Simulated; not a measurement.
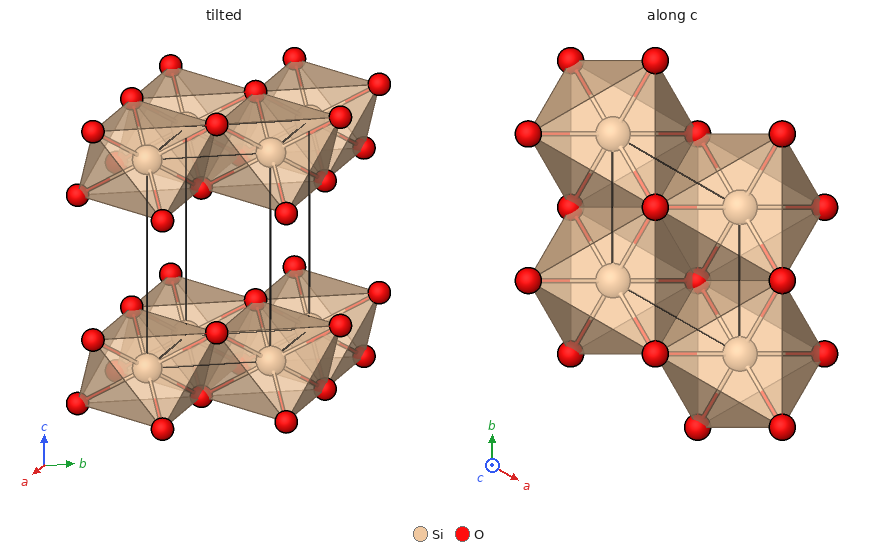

Structure drawing (polyhedral), viewed slightly off an axis and along the c axis. The conventional unit cell is drawn as a box. Some atoms of the next cells are drawn as well. Cell: a = 2.69 Å, b = 2.69 Å, c = 4.60 Å, α = 90.00°, β = 90.00°, γ = 120.00°.

The structure comes from a structure type filled with these elements by a generator (whether the compound takes this form wasn't checked). Earlier steps of the study may have refined or changed the cell and positions. It was run through an electronic-structure code as a DFT input.

Question: Give a description of the structure.

Answer: The formula is SiO₂. Space group P-3m1 (No. 164), lattice primitive hexagonal. The prototype is cadmium iodide (CdI₂, 1T) type. There are 3 atoms in the cell: 1 Si, 2 O. The polyhedra are SiO6 octahedra; they share edges. Si is linked to six O in a distorted octahedral arrangement at about 1.8 Å. O is linked to three Si in a trigonal pyramidal arrangement at about 1.8 Å.

Setup: unnamed code, DFT r2SCAN, scalar-relativistic, plane waves, PAW; wavefunction cutoff 500 eV, k-points about 0.27 Å⁻¹ apart, Gaussian smearing of 0.02 eV, no spin polarisation.

Question: What does the calculation say: metal or gapped?

Answer: An insulator at this level, with a gap of 6.99 eV, indirect.

Question: State the Bader charges by element.

Answer: Si +3.31 e; O -1.66 e.

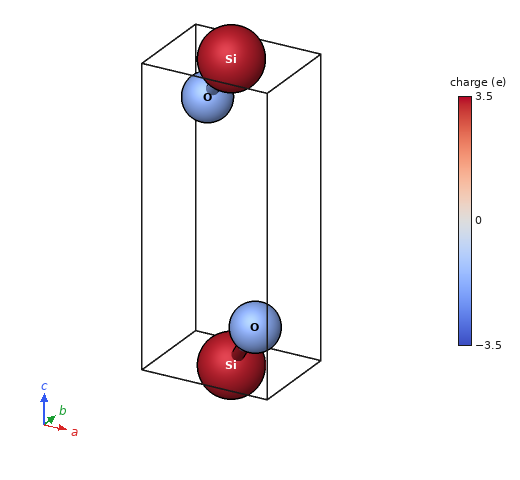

The atoms coloured by those charges. The run's cell of 3 atoms is drawn, so axes and origin can differ from the first picture.

Question: Is the structure in equilibrium?

Answer: No. The largest force is 0.55 eV/Å, on O. The pressure is -4.8 GPa, so the cell would contract.

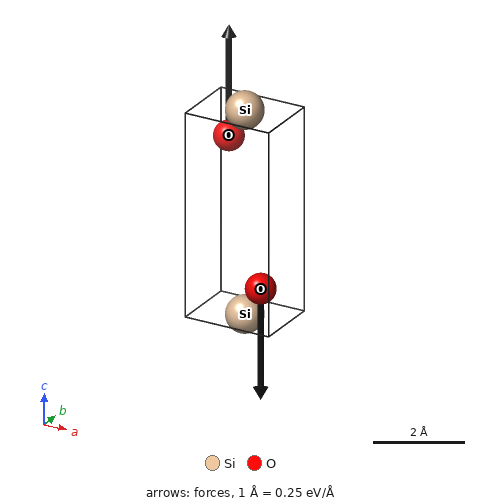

The forces as arrows. The run's cell of 3 atoms is drawn, so axes and origin can differ from the first picture.

Run time: the r2SCAN single point behind this (3 atoms in its input) needed 45 s of wall time on one thread of Intel Xeon 6975P-C (Granite Rapids), with a peak memory of 0.65 GiB. Command: `dft run input.yaml --threads 1 --pin off --max-ram 2560MiB --backend cpu --events-out ev --progress --plain --runs-dir out`. The host was shared with other jobs. The program was a development build.
